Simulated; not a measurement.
**ThAs₂: density-of-states calculation (part 1 of 2)**

- system: ThAs₂ (P4/nmm, 6 atoms in the cell)
- method: DFT PBE+U by linear response, scalar-relativistic, plane waves, PAW, no spin polarisation

It belongs to a series of runs on one base structure; here: U by self-consistent. Figures and captions count atoms from 1; the log counts them from 0 in places.

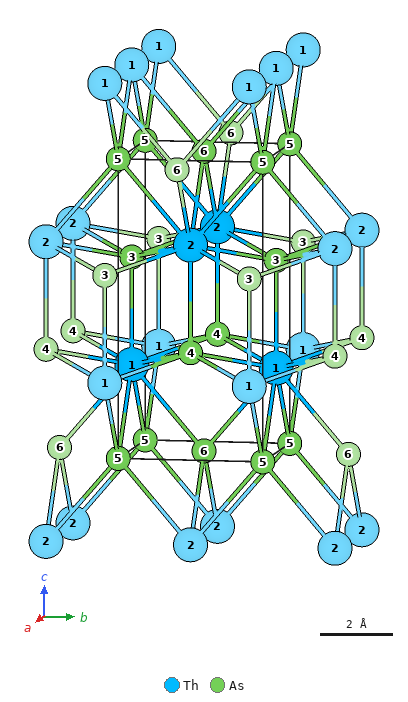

The structure as given in the input (ball-and-stick view of the cell of the calculation, seen slightly off an axis; neighbours outside the cell are drawn fainter; atoms are numbered from 1 in the order of the input).

Summary

| quantity | value |
| --- | --- |
| outcome | converged |
| space group (tolerance 0.01 Å) | P4/nmm (129) |
| electrons treated | 84 |
| free energy | −45897.0111 eV |
| Fermi energy | 12.994 eV |
| gap on the k-point mesh | none (metallic) |
| pressure | 2.72 GPa |
| largest force (length of the vector) | 0.073 eV/Å |
| hardware | 8 threads of Arm Neoverse V2, 24 GiB of memory available, shared host |
| wall time | 1.9 min (CPU time 14 min) |
| peak memory | 1.5 GiB |

Notes

The program warns: the SCF threshold is looser than advised for the printed stress. Spin–orbit coupling is left out, which matters for Th.

Input file
```yaml
crystal:
  lattice:
    - [4.1144257059, 0.0, 0.0]
    - [0.0, 4.1144257059, 0.0]
    - [0.0, 0.0, 8.456922314]
  atoms:
    - { symbol: Th, position: [0.5, 0.0, 0.2825669781] }
    - { symbol: Th, position: [0.0, 0.5, 0.7174330219] }
    - { symbol: As, position: [0.5, 0.0, 0.6414480293] }
    - { symbol: As, position: [0.0, 0.5, 0.3585519707] }
    - { symbol: As, position: [0.0, 0.0, 0.0] }
    - { symbol: As, position: [0.5, 0.5, 0.0] }
basis:
  ecutwfc: 420
  ecutrho_ratio: 4
kpoints:
  mp_grid: { grid: [6, 6, 4] }
hamiltonian:
  xc: pbe
  hubbard:
    sites: [{ species: Th, l: f, u_eff: self-consistent }]
    lr: { qmesh: [2, 2, 1], max_cycles: 8 }
scf:
  occupations: { method: gaussian, width: 0.05 }
output:
  forces: true
  stress: true
  eigenvalues: true
  populations: true
  hubbard: { sites: [{ species: Th, l: f }] }
  dos: { projected: true, de: 0.02 }
  write_density: true
  write_potential: true
  elf: true
  volumetric_format: npy
```

Command:
```bash
dft run input.yaml --threads 8 --pin off --max-ram 12288MiB --backend cpu --events-out ev --progress --plain --runs-dir out
```

Output
```
Warning: output.stress: scf.convergence.dr2_threshold = 1e-7 eV (the SCF's general default) is looser than the 6e-10 eV advised for a printed stress (1e-10 eV for each atom of the cell: 6). What an SCF threshold leaves in a stress goes as its square root, and in the free energy as the threshold itself, and one threshold admits the most on a small cell: of the crystals measured, under no hybrid functional and no lock of the moments, on runs that ended without the residual-converged pass, on stresses that held no estimate of that error, the worst erred by over 100 MPa in a component at 1e-7 eV an atom and by under 5 at 1e-10. Set scf.convergence.dr2_threshold to 6e-10 eV or tighter. The threshold is an SCF's pass mark: one that does not reach it within its budget of iterations ends unconverged, or closes short of it on a stop that the run arms, and scf.convergence.dr2_threshold's page says what that costs each kind of run
Th: projections on atomic orbitals take those of the free atom [Xe 4f14 5d10] 5f0 6s2 6p6 6d2 7s2, of charge +0.00 (hamiltonian.pseudopotentials.projection_atoms); the dataset's partial waves leave at most 9.8e-5 of an orbital's norm unspanned inside its sphere
As: projections on atomic orbitals take those of the free atom [Ar] 3d10 4s2 4p3, of charge +0.00 (hamiltonian.pseudopotentials.projection_atoms); the dataset's partial waves leave at most 1.7e-6 of an orbital's norm unspanned inside its sphere
Engine: dft, aarch64-unknown-linux-gnu
Pseudopotentials: kind: paw
Pseudopotential: Th, paw, valence charge 12, recommended cutoff 420 eV (normal), Th.paw
Pseudopotential: As, paw, valence charge 15, recommended cutoff 420 eV (normal), As.paw
Functional definition: PBE
  parameter kappa = 0.804
  parameter beta = 0.06672455060314922
  exchange = pbe_x(kappa = kappa, mu = beta*pi^2/3)
  correlation = pbe_c(beta = beta)
davidson cushion auto → on  (block headroom 9 < Hubbard manifold empty extent 14; pin scf.eigensolver.cushion to override)
LR-U cycle 1: input U_eff = [0.000, 0.000] eV
Crystal: 6 atoms, lattice volume = 143.163 Å³
Basis set: ecut = 420 eV, 2797 PW (Γ), exchange–correlation on 60×60×120 points (8 copies of the dense FFT grid, shifted against one another)
Bands: 51, of which v1, the nominal top of the filled ones, is band 42 counted from 1 (41 counted from 0)
Symmetry: 16 space group operations
Space group: P4/nmm (ITA 129), of the structure as read, at distance tolerance 5.2e-5 Å
k-points: 30 of 144
Non-local potential: Th, projectors of the file, l = 0: 3, l = 1: 2, l = 2: 2, l = 3: 3
Non-local potential: As, projectors of the file, l = 0: 2, l = 1: 2, l = 2: 3, l = 3: 1
PAW form: soft (Blöchl's): semilocal exchange-correlation on the pseudo side does not see the compensation charge
PAW one-centre angular grid: Th, 590 points (default); XC on 64 Gauss nodes
PAW one-centre angular grid: As, 590 points (default); XC on 64 Gauss nodes
Initial density: superposition of atomic densities (chi_scale 0.1, normalization cell, long waves of neutral atoms under a Hubbard term (reshape's long-wave potential 0.17 eV rms, cloud 3.25 Å wide))
Initial wavefunctions: pseudopotential atomic-orbital guess
Functional: x = pbe(κ = 0.804, μ = 0.2195149727645171), c = pbe(β = 0.06672455060314922)
iter 1 solved again at ethr=1.74e-2 eV; its pass at ethr=1.00e-1 eV (dr2=1.46e1 eV) is discarded
SCF iter   1: F=—  HF=-45900.526646 eV  |F-HF|=—  |Δ(HF+E_count)|=         —  Δρ=4.51e-2  dr2=1.48e1  ethr=1.74e-2  ⟨swp⟩=3.0  Hψ=7724  notcnv=0
preconditioner: auto → Resta (q_TF=auto, 2.496 Å⁻¹)  ε∞=5.0  [insulator: Δε(μ)=0.078 eV  Ē_g=9.839 eV  σ=0.050 eV  W_gap=0.58  n_scr=38 (ndim 8)  ℏωp=19.6 eV  f_vac=0.000  D(μ)=1.52/eV (n_scr^D=2)  ε∞_Penn≈5.0]
iter 2 solved again at ethr=6.22e-4 eV; its pass at ethr=1.74e-2 eV (dr2=5.22e-1 eV) is discarded
SCF iter   2: F=—  HF=-45898.258831 eV  |F-HF|=—  |Δ(HF+E_count)|=    2.27e0  Δρ=1.89e-2  dr2=5.17e-1  ethr=6.22e-4  ⟨swp⟩=5.1  Hψ=8077  notcnv=0  defer=2
preconditioner: auto → Kerker (q_TF=auto, 2.496 Å⁻¹)  [metal: Δε(μ)=0.052 eV  Ē_g=10.293 eV  σ=0.050 eV  W_gap=0.44  n_scr=38 (ndim 8)  ℏωp=19.6 eV  f_vac=0.000  D(μ)=3.65/eV (n_scr^D=24)]
SCF iter   3: F=—  HF=-45898.152971 eV  |F-HF|=—  |Δ(HF+E_count)|=   1.06e-1  Δρ=1.16e-2  dr2=2.11e-1  ethr=6.15e-4  ⟨swp⟩=2.3  Hψ=3400  notcnv=0  defer=1
SCF iter   4: F=—  HF=-45898.111627 eV  |F-HF|=—  |Δ(HF+E_count)|=   4.13e-2  Δρ=2.42e-3  dr2=2.58e-2  ethr=2.51e-4  ⟨swp⟩=4.6  Hψ=4064  notcnv=0  defer=4
SCF iter   5: F=—  HF=-45898.108804 eV  |F-HF|=—  |Δ(HF+E_count)|=   2.82e-3  Δρ=1.33e-3  dr2=3.67e-3  ethr=3.07e-5  ⟨swp⟩=4.0  Hψ=4696  notcnv=0
SCF iter   6: F=—  HF=-45898.108694 eV  |F-HF|=—  |Δ(HF+E_count)|=   1.11e-4  Δρ=5.25e-4  dr2=8.00e-4  ethr=4.37e-6  ⟨swp⟩=3.1  Hψ=3802  notcnv=0
SCF iter   7: F=—  HF=-45898.108575 eV  |F-HF|=—  |Δ(HF+E_count)|=   1.19e-4  Δρ=2.20e-4  dr2=2.30e-4  ethr=9.52e-7  ⟨swp⟩=3.0  Hψ=3920  notcnv=0
SCF iter   8: F=—  HF=-45898.108551 eV  |F-HF|=—  |Δ(HF+E_count)|=   2.40e-5  Δρ=1.15e-4  dr2=3.21e-5  ethr=2.74e-7  ⟨swp⟩=3.1  Hψ=3555  notcnv=0
SCF iter   9: F=—  HF=-45898.108557 eV  |F-HF|=—  |Δ(HF+E_count)|=   6.68e-6  Δρ=3.37e-5  dr2=2.79e-6  ethr=3.82e-8  ⟨swp⟩=4.1  Hψ=3853  notcnv=0
SCF iter  10: F=—  HF=-45898.108558 eV  |F-HF|=—  |Δ(HF+E_count)|=   5.35e-7  Δρ=7.59e-6  dr2=7.09e-8  ethr=3.32e-9  ⟨swp⟩=4.0  Hψ=4102  notcnv=0
SCF iter  11: F=—  HF=-45898.108558 eV  |F-HF|=—  |Δ(HF+E_count)|=   4.35e-8  Δρ=1.95e-6  dr2=1.19e-8  ethr=8.44e-11  ⟨swp⟩=4.7  Hψ=5060  notcnv=0
SCF iter  12: F=—  HF=-45898.108558 eV  |F-HF|=—  |Δ(HF+E_count)|=  8.08e-10  Δρ=5.83e-7  dr2=5.63e-10  ethr=1.41e-11  ⟨swp⟩=3.5  Hψ=3357  notcnv=0
SCF iter  13: F=—  HF=-45898.108558 eV  |F-HF|=—  |Δ(HF+E_count)|=  1.31e-10  Δρ=2.22e-7  dr2=1.39e-10  ethr=1.00e-12  ⟨swp⟩=4.2  Hψ=4188  notcnv=0
SCF iter  14: F=—  HF=-45898.108558 eV  |F-HF|=—  |Δ(HF+E_count)|=    0.00e0  Δρ=8.29e-8  dr2=3.89e-11  ethr=1.00e-12  ⟨swp⟩=2.0  Hψ=3122  notcnv=0
SCF iter  15: F=-45898.108558 eV  HF=-45898.108558 eV  |F-HF|=1.46e-11  |Δ(HF+E_count)|=  1.46e-11  Δρ=2.54e-8  dr2=2.44e-12  ethr=1.00e-12  ⟨swp⟩=2.0  Hψ=3122  notcnv=0
SCF 1 converged in 15 iterations: F = -45898.108558 eV  dr2 = 2.44e-12
  greatest PAW one-centre occupation: 0.999 electrons in one spin orbital (limit 2), on the As atom at site 5 (counted from 0), in its partial waves of l = 2
NSCF: frozen V_eff on 30 k-points
NSCF: frozen V_eff on 96 k-points
DFPT response loops at q = (0, -0.5, 0) (fractional): preconditioner auto → Kerker (q_TF=auto, 2.496 Å⁻¹) (partly filled bands, converged f_vac=0.000); β = 1.00, the filter's whole step (`scf.mixing.beta` (0.50) is not read by the response loops under this deck's `scf.mixing.preconditioner`; to damp them name `kerker` or `kerker_dos`, under which they read `scf.mixing.beta`, and type it under 1.00, their step now; both keys bind the ground state too); Broyden in place of MSR1
NSCF: frozen V_eff on 30 k-points
DFPT response loops at q = (0, 0, 0) (fractional): mixed as the last ones told, above
NSCF: frozen V_eff on 60 k-points
DFPT response loops at q = (-0.5, -0.5, 0) (fractional): mixed as the last ones told, above
LR-U cycle 1: largest |computed − input| of the U and V asked for = 2.2785 eV
LR-U cycle 2: input U_eff = [2.278, 2.278] eV
Initial density: handed on by an earlier stage of this run
Initial wavefunctions: pseudopotential atomic-orbital guess (no wavefunctions were taken with the density)
iter 1 solved again at ethr=2.57e-4 eV; its pass at ethr=1.00e-1 eV (dr2=2.16e-1 eV) is discarded
SCF iter   1: F=—  HF=-45896.957394 eV  |F-HF|=—  |Δ(HF+E_count)|=         —  Δρ=7.17e-3  dr2=1.79e-1  ethr=2.57e-4  ⟨swp⟩=6.5  Hψ=10581  notcnv=0
preconditioner: auto → Kerker (q_TF=auto, 2.496 Å⁻¹)  [metal: Δε(μ)=0.017 eV  Ē_g=10.885 eV  σ=0.050 eV  W_gap=0.19  n_scr=38 (ndim 8)  ℏωp=19.6 eV  f_vac=0.000  D(μ)=5.38/eV (n_scr^D=38)]
SCF iter   2: F=—  HF=-45896.927288 eV  |F-HF|=—  |Δ(HF+E_count)|=   3.01e-2  Δρ=4.14e-3  dr2=5.87e-2  ethr=2.13e-4  ⟨swp⟩=4.6  Hψ=3715  notcnv=0  defer=5
iter 3 solved again at ethr=8.06e-7 eV; its pass at ethr=6.99e-5 eV (dr2=6.77e-4 eV) is discarded
SCF iter   3: F=—  HF=-45896.911378 eV  |F-HF|=—  |Δ(HF+E_count)|=   1.59e-2  Δρ=7.90e-4  dr2=6.96e-4  ethr=8.06e-7  ⟨swp⟩=3.9  Hψ=8316  notcnv=0
SCF iter   4: F=—  HF=-45896.911155 eV  |F-HF|=—  |Δ(HF+E_count)|=   2.23e-4  Δρ=3.59e-4  dr2=2.31e-4  ethr=8.06e-7  ⟨swp⟩=4.0  Hψ=3975  notcnv=0
SCF iter   5: F=—  HF=-45896.911126 eV  |F-HF|=—  |Δ(HF+E_count)|=   2.90e-5  Δρ=1.31e-4  dr2=5.76e-5  ethr=2.75e-7  ⟨swp⟩=4.0  Hψ=3968  notcnv=0
SCF iter   6: F=—  HF=-45896.911109 eV  |F-HF|=—  |Δ(HF+E_count)|=   1.74e-5  Δρ=5.09e-5  dr2=6.85e-6  ethr=6.86e-8  ⟨swp⟩=3.5  Hψ=3991  notcnv=0
SCF iter   7: F=—  HF=-45896.911109 eV  |F-HF|=—  |Δ(HF+E_count)|=   1.01e-7  Δρ=2.61e-5  dr2=1.73e-6  ethr=8.15e-9  ⟨swp⟩=4.4  Hψ=4303  notcnv=0
SCF iter   8: F=—  HF=-45896.911108 eV  |F-HF|=—  |Δ(HF+E_count)|=   6.86e-7  Δρ=9.56e-6  dr2=2.03e-7  ethr=2.06e-9  ⟨swp⟩=3.6  Hψ=3774  notcnv=0
SCF iter   9: F=—  HF=-45896.911108 eV  |F-HF|=—  |Δ(HF+E_count)|=   5.04e-8  Δρ=4.26e-6  dr2=5.53e-8  ethr=2.42e-10  ⟨swp⟩=4.7  Hψ=4265  notcnv=0
SCF iter  10: F=—  HF=-45896.911108 eV  |F-HF|=—  |Δ(HF+E_count)|=   1.20e-8  Δρ=1.54e-6  dr2=6.86e-9  ethr=6.59e-11  ⟨swp⟩=3.7  Hψ=3455  notcnv=0
SCF iter  11: F=—  HF=-45896.911108 eV  |F-HF|=—  |Δ(HF+E_count)|=  1.96e-10  Δρ=1.72e-7  dr2=8.90e-11  ethr=8.16e-12  ⟨swp⟩=4.2  Hψ=4081  notcnv=0
SCF iter  12: F=—  HF=-45896.911108 eV  |F-HF|=—  |Δ(HF+E_count)|=  2.91e-11  Δρ=7.28e-8  dr2=1.89e-11  ethr=1.00e-12  ⟨swp⟩=4.0  Hψ=3836  notcnv=0
SCF iter  13: F=-45896.911108 eV  HF=-45896.911108 eV  |F-HF|=0.00e0  |Δ(HF+E_count)|=  7.28e-12  Δρ=2.26e-8  dr2=1.66e-12  ethr=1.00e-12  ⟨swp⟩=2.0  Hψ=3122  notcnv=0
SCF 2 converged in 13 iterations: F = -45896.911108 eV  dr2 = 1.66e-12
NSCF: frozen V_eff on 30 k-points
NSCF: frozen V_eff on 96 k-points
DFPT response loops at q = (0, -0.5, 0) (fractional): mixed as the last ones told, above
NSCF: frozen V_eff on 30 k-points
DFPT response loops at q = (0, 0, 0) (fractional): mixed as the last ones told, above
NSCF: frozen V_eff on 60 k-points
DFPT response loops at q = (-0.5, -0.5, 0) (fractional): mixed as the last ones told, above
LR-U cycle 2: largest |computed − input| of the U and V asked for = 0.2396 eV
LR-U cycle 3: input U_eff = [2.039, 2.039] eV
iter 1 solved again at ethr=3.84e-6 eV; its pass at ethr=1.00e-1 eV (dr2=3.22e-3 eV) is discarded
SCF iter   1: F=—  HF=-45897.021881 eV  |F-HF|=—  |Δ(HF+E_count)|=         —  Δρ=7.10e-4  dr2=1.97e-3  ethr=3.84e-6  ⟨swp⟩=11.8  Hψ=13873  notcnv=0
preconditioner: auto → Kerker (q_TF=auto, 2.496 Å⁻¹)  [metal: Δε(μ)=0.034 eV  Ē_g=10.717 eV  σ=0.050 eV  W_gap=0.35  n_scr=38 (ndim 8)  ℏωp=19.6 eV  f_vac=0.000  D(μ)=4.86/eV (n_scr^D=38)]
SCF iter   2: F=—  HF=-45897.021578 eV  |F-HF|=—  |Δ(HF+E_count)|=   3.04e-4  Δρ=4.03e-4  dr2=6.46e-4  ethr=2.34e-6  ⟨swp⟩=2.0  Hψ=3122  notcnv=0
iter 3 solved again at ethr=1.48e-8 eV; its pass at ethr=7.69e-7 eV (dr2=1.24e-5 eV) is discarded
SCF iter   3: F=—  HF=-45897.021443 eV  |F-HF|=—  |Δ(HF+E_count)|=   1.35e-4  Δρ=9.38e-5  dr2=1.29e-5  ethr=1.48e-8  ⟨swp⟩=4.0  Hψ=7846  notcnv=0
SCF iter   4: F=—  HF=-45897.021438 eV  |F-HF|=—  |Δ(HF+E_count)|=   4.62e-6  Δρ=4.25e-5  dr2=3.02e-6  ethr=1.48e-8  ⟨swp⟩=3.2  Hψ=3628  notcnv=0
SCF iter   5: F=—  HF=-45897.021438 eV  |F-HF|=—  |Δ(HF+E_count)|=   2.52e-7  Δρ=1.55e-5  dr2=1.22e-6  ethr=3.60e-9  ⟨swp⟩=4.1  Hψ=4231  notcnv=0
SCF iter   6: F=—  HF=-45897.021438 eV  |F-HF|=—  |Δ(HF+E_count)|=   3.48e-7  Δρ=6.80e-6  dr2=1.88e-7  ethr=1.46e-9  ⟨swp⟩=3.1  Hψ=3445  notcnv=0
SCF iter   7: F=—  HF=-45897.021438 eV  |F-HF|=—  |Δ(HF+E_count)|=   2.14e-9  Δρ=2.54e-6  dr2=1.95e-8  ethr=2.24e-10  ⟨swp⟩=4.3  Hψ=4241  notcnv=0
SCF iter   8: F=—  HF=-45897.021438 eV  |F-HF|=—  |Δ(HF+E_count)|=   7.68e-9  Δρ=1.12e-6  dr2=3.34e-9  ethr=2.32e-11  ⟨swp⟩=4.0  Hψ=4084  notcnv=0
SCF iter   9: F=—  HF=-45897.021438 eV  |F-HF|=—  |Δ(HF+E_count)|=  2.84e-10  Δρ=4.12e-7  dr2=8.98e-10  ethr=3.97e-12  ⟨swp⟩=4.3  Hψ=4338  notcnv=0
SCF iter  10: F=—  HF=-45897.021438 eV  |F-HF|=—  |Δ(HF+E_count)|=  1.67e-10  Δρ=1.88e-7  dr2=1.25e-10  ethr=1.07e-12  ⟨swp⟩=3.0  Hψ=3452  notcnv=0
SCF iter  11: F=—  HF=-45897.021438 eV  |F-HF|=—  |Δ(HF+E_count)|=    0.00e0  Δρ=4.82e-8  dr2=1.03e-11  ethr=1.00e-12  ⟨swp⟩=2.5  Hψ=3143  notcnv=0
SCF iter  12: F=-45897.021438 eV  HF=-45897.021438 eV  |F-HF|=1.46e-11  |Δ(HF+E_count)|=  7.28e-12  Δρ=1.09e-8  dr2=3.91e-13  ethr=1.00e-12  ⟨swp⟩=2.0  Hψ=3122  notcnv=0
SCF 3 converged in 12 iterations: F = -45897.021438 eV  dr2 = 3.91e-13
NSCF: frozen V_eff on 30 k-points
NSCF: frozen V_eff on 96 k-points
DFPT response loops at q = (0, -0.5, 0) (fractional): mixed as the last ones told, above
NSCF: frozen V_eff on 30 k-points
DFPT response loops at q = (0, 0, 0) (fractional): mixed as the last ones told, above
NSCF: frozen V_eff on 60 k-points
DFPT response loops at q = (-0.5, -0.5, 0) (fractional): mixed as the last ones told, above
LR-U cycle 3: largest |computed − input| of the U and V asked for = 0.0246 eV
LR-U cycle 4: input U_eff = [2.064, 2.064] eV
iter 1 solved again at ethr=6.88e-6 eV; its pass at ethr=1.00e-1 eV (dr2=5.78e-3 eV) is discarded
```
